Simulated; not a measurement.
**Geometry relaxation, with input and output: CdSe (part 3 of 3)**

The same run, continued: CdSe (Pnma, 8 atoms in the cell); DFT PBE, scalar-relativistic, plane waves, PAW, no spin polarisation; cutoff 420 eV, 4×6×4 k-mesh, Gaussian smearing of 0.02 eV. The structure was made by a generator, so it may or may not be a known phase.

Output, continued
```
  k-point 35: bands = ["-96.5127", "-96.5127", "-96.5127", "-96.5127", "-57.5892", "-57.5892", "-57.5892", "-57.5892", "-57.5806", "-57.5806", "-57.5806", "-57.5806", "-57.5750", "-57.5750", "-57.5750", "-57.5750", "-41.4537", "-41.4537", "-41.4537", "-41.4537", "-41.4510", "-41.4510", "-41.4510", "-41.4510", "-41.4232", "-41.4232", "-41.4232", "-41.4232", "-41.4050", "-41.4050", "-41.4050", "-41.4050", "-41.4009", "-41.4009", "-41.4009", "-41.4009", "-6.8177", "-6.8177", "-6.8177", "-6.8177", "-2.6532", "-2.6532", "-2.6532", "-2.6532", "-2.5345", "-2.5345", "-2.5345", "-2.5345", "-2.4836", "-2.4836", "-2.4836", "-2.4836", "-2.3883", "-2.3883", "-2.3883", "-2.3883", "-2.1446", "-2.1446", "-2.1446", "-2.1446", "1.2097", "1.2097", "1.2097", "1.2097", "3.6471", "3.6471", "3.6471", "3.6471", "4.0116", "4.0116", "4.0116", "4.0116", "8.1819", "8.1819", "8.1819", "8.1819", "10.3359", "10.3359", "10.3359", "10.3359", "11.6670", "11.6670", "11.6670", "11.6670", "12.9402", "12.9402", "12.9402"]
--- Relaxed structure (7 steps of the walk, 7 accepted, 1 SCFs on fresh bases) ---
  F+E_penalty+E_count = -54898.58052058 eV   max|allowed force component| = 1.443e-3 eV/Å   (the final SCF, on the basis selected at the relaxed cell)
  cell:  # Å, volume = 275.2198 Å³
    - [8.164701763757073, 0.0, 0.0]
    - [0.0, 4.507021930792569, 0.0]
    - [0.0, 0.0, 7.479106177704039]
  atoms:
    - { symbol: Cd, position: [0.8407572709942955, 0.7500000000000001, 0.3990124593057146] }
    - { symbol: Cd, position: [0.6592427290057048, 0.25, 0.8990124593057147] }
    - { symbol: Cd, position: [0.3407572709942956, 0.7500000000000001, 0.10098754069428549] }
    - { symbol: Cd, position: [0.15924272900570458, 0.25, 0.6009875406942854] }
    - { symbol: Se, position: [0.8223164780380916, 0.25, 0.595950987091109] }
    - { symbol: Se, position: [0.6776835219619087, 0.7500000000000001, 0.09595098709110912] }
    - { symbol: Se, position: [0.32231647803809155, 0.25, 0.9040490129088911] }
    - { symbol: Se, position: [0.17768352196190867, 0.7500000000000001, 0.4040490129088909] }
```

Trajectory as extended XYZ (Å, eV, eV/Å), 8 frames, from step=1 to step=8
```
8
Lattice="8.0001 0.0000 0.0000 0.0000 4.5633 0.0000 0.0000 0.0000 7.4435" Properties=species:S:1:pos:R:3:forces:R:3 step=1 energy=-54898.57607 pressure_GPa=0.12
Cd    6.7565    3.4225    2.9393    0.0008   0.0000  -0.0080
Cd    5.2436    1.1408    6.6611   -0.0008   0.0000  -0.0080
Cd    2.7564    3.4225    0.7824    0.0008   0.0000   0.0080
Cd    1.2436    1.1408    4.5042   -0.0008   0.0000   0.0080
Se    6.5065    1.1408    4.3591    0.0122   0.0000  -0.0028
Se    5.4936    3.4225    0.6373   -0.0122   0.0000  -0.0028
Se    2.5065    1.1408    6.8062    0.0122   0.0000   0.0028
Se    1.4935    3.4225    3.0844   -0.0122   0.0000   0.0028
8
Lattice="8.0131 0.0000 0.0000 0.0000 4.5464 0.0000 0.0000 0.0000 7.4964" Properties=species:S:1:pos:R:3:forces:R:3 step=2 energy=-54898.57805 pressure_GPa=-0.05
Cd    6.7618    3.4098    2.9424    0.0047   0.0000  -0.0027
Cd    5.2578    1.1366    6.6906   -0.0047   0.0000  -0.0027
Cd    2.7552    3.4098    0.8059    0.0047   0.0000   0.0027
Cd    1.2513    1.1366    4.5541   -0.0047   0.0000   0.0027
Se    6.5264    1.1366    4.3853   -0.0115   0.0000   0.0233
Se    5.4932    3.4098    0.6371    0.0115   0.0000   0.0233
Se    2.5199    1.1366    6.8593   -0.0115   0.0000  -0.0233
Se    1.4867    3.4098    3.1111    0.0115   0.0000  -0.0233
8
Lattice="8.0170 0.0000 0.0000 0.0000 4.5369 0.0000 0.0000 0.0000 7.5054" Properties=species:S:1:pos:R:3:forces:R:3 step=3 energy=-54898.57896 pressure_GPa=-0.04
Cd    6.7684    3.4027    2.9532    0.0005   0.0000   0.0040
Cd    5.2570    1.1342    6.7060   -0.0005   0.0000   0.0040
Cd    2.7599    3.4027    0.7995    0.0005   0.0000  -0.0040
Cd    1.2486    1.1342    4.5522   -0.0005   0.0000  -0.0040
Se    6.5267    1.1342    4.4026    0.0059   0.0000   0.0025
Se    5.4987    3.4027    0.6499   -0.0059   0.0000   0.0025
Se    2.5182    1.1342    6.8555    0.0059   0.0000  -0.0025
Se    1.4903    3.4027    3.1028   -0.0059   0.0000  -0.0025
8
Lattice="8.0453 0.0000 0.0000 0.0000 4.5257 0.0000 0.0000 0.0000 7.5033" Properties=species:S:1:pos:R:3:forces:R:3 step=4 energy=-54898.57958 pressure_GPa=0.02
Cd    6.7851    3.3943    2.9642   -0.0018   0.0000   0.0023
Cd    5.2828    1.1314    6.7158    0.0018   0.0000   0.0023
Cd    2.7625    3.3943    0.7875   -0.0018   0.0000  -0.0023
Cd    1.2601    1.1314    4.5392    0.0018   0.0000  -0.0023
Se    6.5644    1.1314    4.4206    0.0034   0.0000  -0.0006
Se    5.5035    3.3943    0.6690   -0.0034   0.0000  -0.0006
Se    2.5417    1.1314    6.8344    0.0034   0.0000   0.0006
Se    1.4809    3.3943    3.0827   -0.0034   0.0000   0.0006
8
Lattice="8.1051 0.0000 0.0000 0.0000 4.5098 0.0000 0.0000 0.0000 7.5034" Properties=species:S:1:pos:R:3:forces:R:3 step=5 energy=-54898.57994 pressure_GPa=0.01
Cd    6.8209    3.3823    2.9839    0.0000   0.0000   0.0020
Cd    5.3367    1.1274    6.7356    0.0000   0.0000   0.0020
Cd    2.7684    3.3823    0.7678    0.0000   0.0000  -0.0020
Cd    1.2842    1.1274    4.5195    0.0000   0.0000  -0.0020
Se    6.6419    1.1274    4.4540    0.0027   0.0000  -0.0033
Se    5.5157    3.3823    0.7023   -0.0027   0.0000  -0.0033
Se    2.5894    1.1274    6.8012    0.0027   0.0000   0.0033
Se    1.4632    3.3823    3.0494   -0.0027   0.0000   0.0033
8
Lattice="8.1463 0.0000 0.0000 0.0000 4.5071 0.0000 0.0000 0.0000 7.4886" Properties=species:S:1:pos:R:3:forces:R:3 step=6 energy=-54898.57998 pressure_GPa=0.00
Cd    6.8499    3.3803    2.9870    0.0002   0.0000  -0.0020
Cd    5.3695    1.1268    6.7313   -0.0002   0.0000  -0.0020
Cd    2.7768    3.3803    0.7573    0.0002   0.0000   0.0020
Cd    1.2964    1.1268    4.5016   -0.0002   0.0000   0.0020
Se    6.6922    1.1268    4.4593    0.0007   0.0000   0.0005
Se    5.5272    3.3803    0.7150   -0.0007   0.0000   0.0005
Se    2.6191    1.1268    6.7736    0.0007   0.0000  -0.0005
Se    1.4540    3.3803    3.0293   -0.0007   0.0000  -0.0005
8
Lattice="8.1647 0.0000 0.0000 0.0000 4.5070 0.0000 0.0000 0.0000 7.4791" Properties=species:S:1:pos:R:3:forces:R:3 step=7 energy=-54898.57997 pressure_GPa=0.00
Cd    6.8645    3.3803    2.9843    0.0003   0.0000  -0.0014
Cd    5.3825    1.1268    6.7238   -0.0003   0.0000  -0.0014
Cd    2.7822    3.3803    0.7553    0.0003   0.0000   0.0014
Cd    1.3002    1.1268    4.4948   -0.0003   0.0000   0.0014
Se    6.7140    1.1268    4.4572   -0.0007   0.0000   0.0013
Se    5.5331    3.3803    0.7176    0.0007   0.0000   0.0013
Se    2.6316    1.1268    6.7615   -0.0007   0.0000  -0.0013
Se    1.4507    3.3803    3.0219    0.0007   0.0000  -0.0013
8
Lattice="8.1647 0.0000 0.0000 0.0000 4.5070 0.0000 0.0000 0.0000 7.4791" Properties=species:S:1:pos:R:3:forces:R:3 step=8 energy=-54898.58052 pressure_GPa=0.00
Cd    6.8645    3.3803    2.9843    0.0004   0.0000  -0.0014
Cd    5.3825    1.1268    6.7238   -0.0004   0.0000  -0.0014
Cd    2.7822    3.3803    0.7553    0.0004   0.0000   0.0014
Cd    1.3002    1.1268    4.4948   -0.0004   0.0000   0.0014
Se    6.7140    1.1268    4.4572   -0.0007   0.0000   0.0013
Se    5.5331    3.3803    0.7176    0.0007   0.0000   0.0013
Se    2.6316    1.1268    6.7615   -0.0007   0.0000  -0.0013
Se    1.4507    3.3803    3.0219    0.0007   0.0000  -0.0013
```

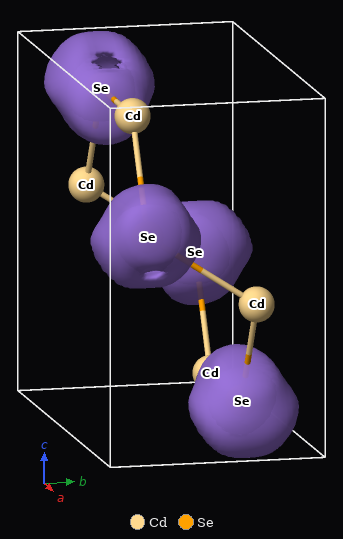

Isosurface of the electron localisation function at 0.75 (purple), seen slightly off an axis. Core shells and regions of very low density are left out. Sticks mark near contacts. The outline is the cell set on symmetry axes. Values along some short contacts: Cd–Se (2.63 Å): the ELF is about 0.40 at the midpoint. Cd–Se (2.70 Å): the ELF peaks at about 0.80 in the valence shell of Se, 0.8 Å from its nucleus, and drops to about 0.15 between the two atoms. In a PAW calculation such maps are meaningful between the atoms, not at the nuclei.

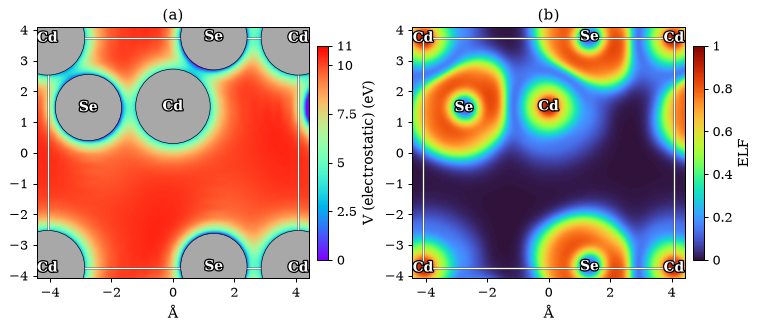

(a) electrostatic potential (local pseudopotential plus Hartree) felt by an electron; (b) ELF on the (010) plane of the conventional cell. Grey discs, where drawn, cover atomic cores. Atoms in the plane: Cd and Se. Cd–Se (2.63 Å): the ELF is about 0.40 at the midpoint. Cd–Se (2.75 Å): the ELF peaks at about 0.80 in the valence shell of Se, 0.9 Å from its nucleus, and drops to about 0.15 between the two atoms. The strong features right at Cd lie inside the PAW spheres (semicore, d or f shells) and say nothing about bonding. Outside the cores the potential energy rises away from the atoms and is highest about 2.2 Å from the nearest atoms; outside the discs it spans about 10 eV, and its zero is arbitrary.

The run was set up as follows.

Input
```yaml
crystal:
  lattice:
    - [8.0000554117, 0.0, 0.0]
    - [0.0, 4.563314487, 0.0]
    - [0.0, 0.0, 7.4435413903]
  atoms:
    - { symbol: Cd, position: [0.8445521312, 0.75, 0.3948833603] }
    - { symbol: Cd, position: [0.6554478688, 0.25, 0.8948833603] }
    - { symbol: Cd, position: [0.3445521312, 0.75, 0.1051166397] }
    - { symbol: Cd, position: [0.1554478688, 0.25, 0.6051166397] }
    - { symbol: Se, position: [0.8133082069, 0.25, 0.5856234959] }
    - { symbol: Se, position: [0.6866917931, 0.75, 0.0856234959] }
    - { symbol: Se, position: [0.3133082069, 0.25, 0.9143765041] }
    - { symbol: Se, position: [0.1866917931, 0.75, 0.4143765041] }
basis:
  ecutwfc: 420
kpoints:
  mp_grid: { grid: [4, 6, 4] }
hamiltonian:
  xc: pbe
scf:
  occupations: { method: gaussian, width: 0.02 }
output:
  forces: true
  stress: true
  eigenvalues: true
  write_density: true
  write_potential: true
  elf: true
  volumetric_format: npy
relax:
  adjacent_minimum: "off"
  f_tol: 0.01
  max_steps: 80
  cell: { stress_tol: 0.05 }
```

Launch command:
```bash
dft run input.yaml --threads 1 --pin off --max-ram 2560MiB --backend cpu --events-out ev --progress --plain --runs-dir out
```

Summary

| quantity | value |
| --- | --- |
| outcome | converged |
| space group (tolerance 0.01 Å) | Pnma (62) |
| electrons treated | 144 |
| free energy | −54898.5805 eV |
| Fermi energy | 5.363 eV |
| gap on the k-point mesh | 0.75 eV |
| pressure | 0.00 GPa |
| final volume | 275.22 Å³ |
| largest force (length of the vector) at the end | 0.001 eV/Å |
| final cell | a = 8.165 Å, b = 4.507 Å, c = 7.479 Å, α = 90.00°, β = 90.00°, γ = 90.00° |
| hardware | 1 thread of Arm Neoverse V1, 24 GiB of memory available, shared host |
| wall time | 7.8 min |
| peak memory | 0.87 GiB |
